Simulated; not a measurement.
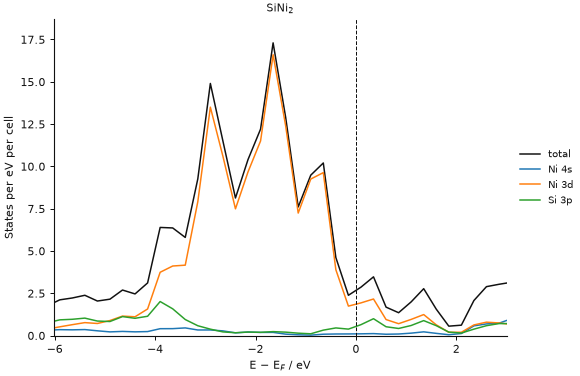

Describe the figure.

Density of states of SiNi$_{2}$, space group I4/mcm (No. 140), 6 atoms in the cell. Method: DFT with PBE, PAW plane waves, no spin polarisation, 10×10×10 k mesh, 420 eV cutoff. Energies are counted from the Fermi level. The partial curves are projected on Löwdin-orthogonalised atomic shells.

It is a metal. The density of states at the Fermi level is about 2.6 per eV and cell (mean within 0.25 eV), or 0.44 per atom. By projected weight, the states within 0.3 eV of the Fermi level are Ni 3d (75 %) and Si 3p (20 %). Over the range shown, the centre of the Ni 3d weight lies 1.9 eV below the Fermi level, and about 90 % of the shell is filled.

The run has no spin polarisation, so a magnetic state may lie lower. The structure was built from a prototype or by substitution, so it need not be a known phase. The atoms aren't at rest in this cell (largest force 0.3 eV/Å), so the relaxed material can differ.

The run behind this (6 atoms in its input) took 83 s on one thread (processor not recorded). The program was a development build.
